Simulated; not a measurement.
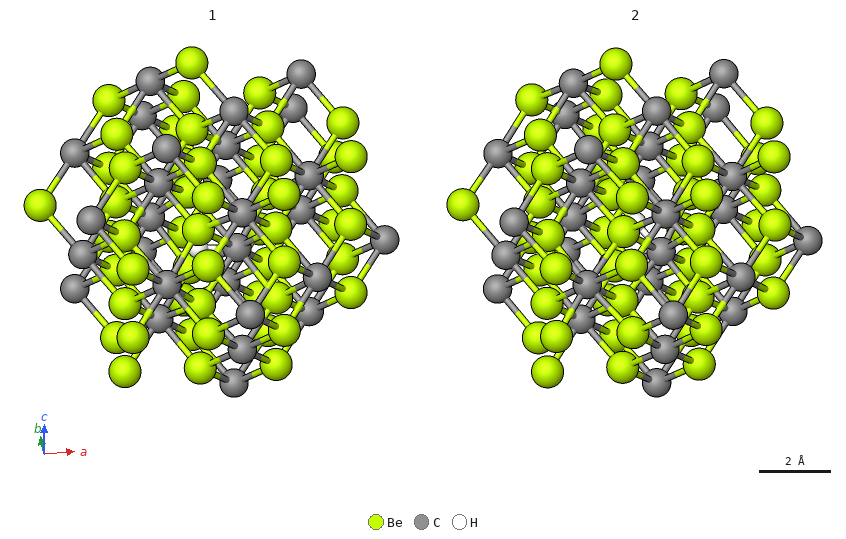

Two geometries of a defect cell of composition Be64C32H (cell charge −1), drawn at one scale. One is the start of a relaxation, the other its converged end. A ball-and-stick model of the atoms within 5.0 Å of the atom that moves most (axes of the cell of the calculation (origin shifted)), seen from a free direction.

Level of theory: DFT, PBEsol, PAW, plane waves. (plane-wave cutoff 420 eV; k-point mesh 1 × 1 × 1; mesh shifted by (0.25, 0.25, 0.25); collinear spin; atoms relaxed in a fixed cell; force threshold 0.03 eV/Å; at most 80 steps)

> Which geometry has the lower energy?

Structure 1 is the relaxed one. Over 12 accepted moves (17 points after the start) the energy falls by 2.868 eV per cell of the calculation. The largest force component goes from 5.5 to 0.019 eV/Å. The line search rejected the trial steps at points 4, 8, 13, 14, 16 of the run, counted from 0. The H atom moves most: 0.89 Å along [−1 −1 −1]. Largest moves by element: H 0.89 Å, Be 0.20 Å, C 0.12 Å. The cell stays as it was. Near-neighbour distances that change, for instance: Be–H 1.098 → 1.693 Å, Be–C 1.912 → 2.100 Å, Be–C 1.869 → 2.032 Å, Be–C 1.700 → 1.855 Å. Bond angles that change, for instance: C–Be–C 115.0° → 105.0°, C–Be–C 114.4° → 104.9°, C–Be–C 112.6° → 105.8°. The program noted that the starting moments weren't kept.

Limits of the set-up: the cell is charged, on a uniform background, and energies carry no finite-size correction.

Run time: the PBEsol relaxation behind this (97 atoms in its input) took 3.1 min on 7 threads of Arm Neoverse V2. Launch command: `dft run in.yaml --threads 7 --pin off --max-ram 13300MiB --runs-dir r --events-out ev --progress --plain`. The host was shared, and the program was a development build.
